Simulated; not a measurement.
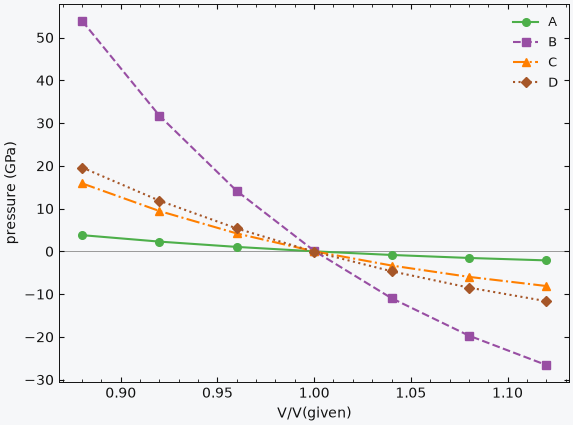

The picture above shows the pressure against V/V(given), with one curve for each element, for As, Be, Ru and Yb (all in space group Im-3m (No. 229)). The labels are replaced by letters.

How it was computed, with an electronic-structure code: plane-wave DFT, scalar-relativistic PAW made under PBE with cores redone for the functional, no dispersion; the given relaxed cell is scaled uniformly, energy at zero smearing counts from the unscaled cell, pressure at the given Fermi-Dirac smearing is positive in compression. Level: PBEsol, no spin polarisation.

```
       setting   value
   wave cutoff  420 eV
smearing width  0.1 eV
```

> Which letter stands for which compound?

A: Yb; B: Ru; C: As; D: Be.

Run times: 28 timed runs behind this (PBEsol equation of state) needed 0.47 to 1.3 s of wall time each (median 0.82 s), on 2 threads of Intel Xeon 6975P-C (Granite Rapids) or Intel Xeon Platinum 8559C (Emerald Rapids). Shared hosts; development build.
